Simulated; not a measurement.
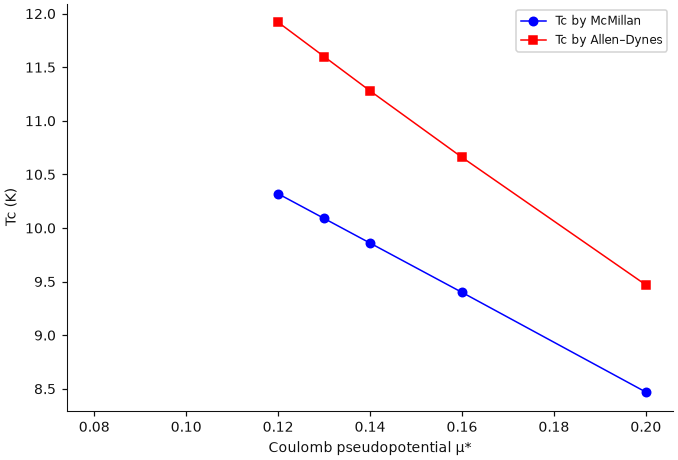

The figure shows the Tc by McMillan and Tc by Allen–Dynes against Coulomb pseudopotential μ* for La, space group Fm-3m (No. 225).

Starting cell:
```
CELL_PARAMETERS angstrom
0.00000 2.63622 2.63622
2.63622 0.00000 2.63622
2.63622 2.63622 0.00000
ATOMIC_POSITIONS crystal
La 0.00000 0.00000 0.00000
```

Computed with an electronic-structure code: plane-wave density functional theory, PAW datasets, Methfessel-Paxton smearing 0.2 eV: electron-phonon coupling from a displaced supercell and closed forms of the transition temperature against the Coulomb pseudopotential; spin fluctuations left out. Level: PBE, no spin polarisation.

- PAW set: soft_2
- wave cutoff: 420 eV
- k mesh: 12×12×12
- supercell: (3, 3, 3)
- fine mesh: 24×24×24

The points at Coulomb pseudopotential μ* 0.08 and 0.10 are left out of the plot. What values does the calculation give there?

| Coulomb pseudopotential μ* | Tc by McMillan (K) | Tc by Allen–Dynes (K) |
| --- | --- | --- |
| 0.08 | 11.23 | 13.27 |
| 0.10 | 10.77 | 12.58 |

Caveats: no spin-orbit coupling, which matters for these elements; not converged in the fine mesh; small supercell, couplings not converged in it.

Time and hardware: a run of the PBE phonon calculation behind this needed 3.4 min on 8 threads of Arm Neoverse N1, with a peak memory of 9.7 GiB. The command was `dft run input.yaml --threads 8 --pin off --max-ram 16384MiB --backend cpu --events-out ev --progress --plain --runs-dir out`. The host was shared, so the time is rough. The program was a development build.
